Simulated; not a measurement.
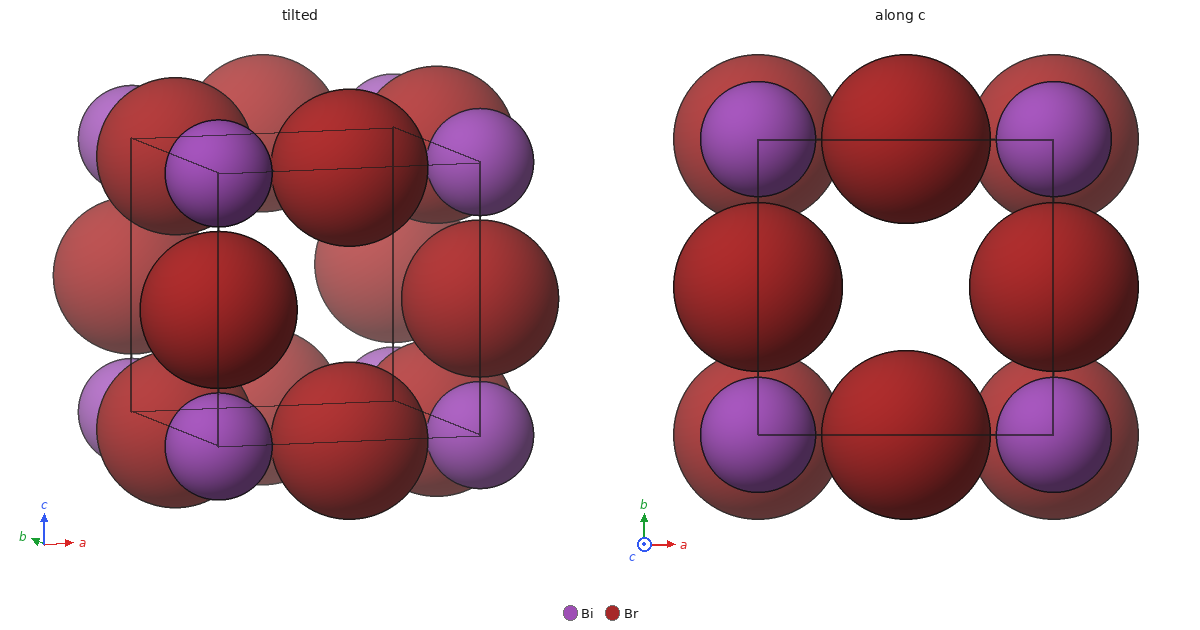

We look at a space-filling model of the crystal slightly off an axis and along the c axis. The conventional unit cell is drawn as a box.

BiBr3, ReO₃ type, space group Pm-3m (No. 221), a = 5.735 Å, b = 5.735 Å, c = 5.735 Å, α = 90.00°, β = 90.00°, γ = 90.00°. The starting point was a structure type filled with these elements by a generator (whether the compound takes this form wasn't checked). Earlier steps of the study, as a rule a relaxation of our own, may have changed the cell and positions, so they can lie some per cent off the listed ones. It went into a calculation with the program.

This one geometry was computed with an electronic-structure code (DFT, plane waves, PAW) at six levels of theory: PBE, LDA, PBEsol, HSE06, r2SCAN and PBE with spin-orbit coupling.

Q: Which level gives the highest pressure at this volume, and what does that say about its equilibrium volume?

A: Highest: PBE (0.0 GPa) and PBE with spin-orbit coupling (0.2 GPa), which points to the largest equilibrium volume. Lowest, with the smallest volume: LDA (-2.0 GPa). Levels within 0.5 GPa of each other can't be told apart.

Q: How does the band gap change with the level of theory?

A: PBE with spin-orbit coupling: a gap of 0.48 eV on the k-mesh; LDA: a gap of 0.70 eV on the k-mesh; PBEsol: a gap of 0.72 eV on the k-mesh; PBE: a gap of 0.80 eV, direct; r2SCAN: a gap of 1.05 eV on the k-mesh; HSE06: a gap of 1.22 eV on the k-mesh.

Q: Collect the results in a table.

A:
| level | cutoff (eV) | k-mesh of the run's cell | gap (eV) | pressure (GPa) |
| --- | --- | --- | --- | --- |
| PBE | 420 | 6×6×6 | 0.80 | 0.0 |
| LDA | 420 | 6×6×6 | 0.70 | -2.0 |
| PBEsol | 420 | 6×6×6 | 0.72 | -1.2 |
| HSE06 | 420 | 4×4×4 | 1.22 | -0.7 |
| r2SCAN | 500 | 6×6×6 | 1.05 | -0.7 |
| PBE with spin-orbit coupling | 420 | 6×6×6 | 0.48 | 0.2 |

Gaps are taken on the k-mesh, the band path or extra points of each run.

Wall-clock times with 4 atoms in the input: PBEsol single point, 3.1 s; LDA single point, 3.1 s; r2SCAN single point, 8.4 s; PBE single point with spin-orbit coupling, 22 s; PBE single point, 22 s; HSE06 single point, 46 s. They ran on 2 threads of Arm Neoverse V2. Launch command: `dft run input.yaml --threads 2 --pin off --max-ram 2662MiB --backend cpu --events-out ev --progress --plain --runs-dir out`. Each time covers all that its run computed. The hosts were shared, and the program was a development build.
